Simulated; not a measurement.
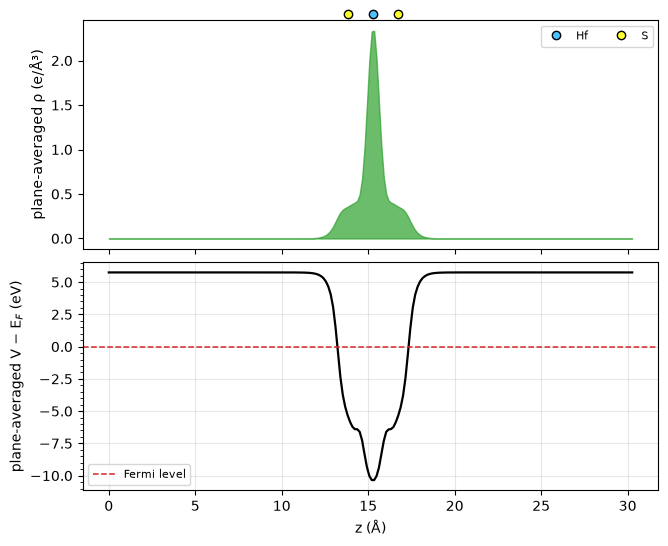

Figure. HfS$_{2}$. Plane average of the electrostatic potential energy of an electron and of the valence pseudo-density across the slab. Circles mark the heights of the atoms.

A structure generated by program, which may or may not match a known phase.

Computed with an electronic-structure code, DFT PBE, scalar-relativistic, plane waves, PAW.

The density is the valence pseudo-density of a PAW calculation; it isn't the true density close to the nuclei.

How far above the Fermi level of the calculation is the vacuum level?

5.8 eV. The slab has a gap, so where the Fermi level lies in it, or at its edge, is a convention, and this isn't a work function in the metallic sense.

How thick is the slab, and how wide the vacuum?

The outermost nuclei are 2.9 Å apart, in 3 atomic planes; the rest of the cell's height, 27.5 Å, is vacuum.

The PBE cell relaxation behind this (3 atoms in its input) took 83 s of wall time on one thread of Arm Neoverse N1, with a peak memory of 0.61 GiB. The host was shared, and the program was a development build.
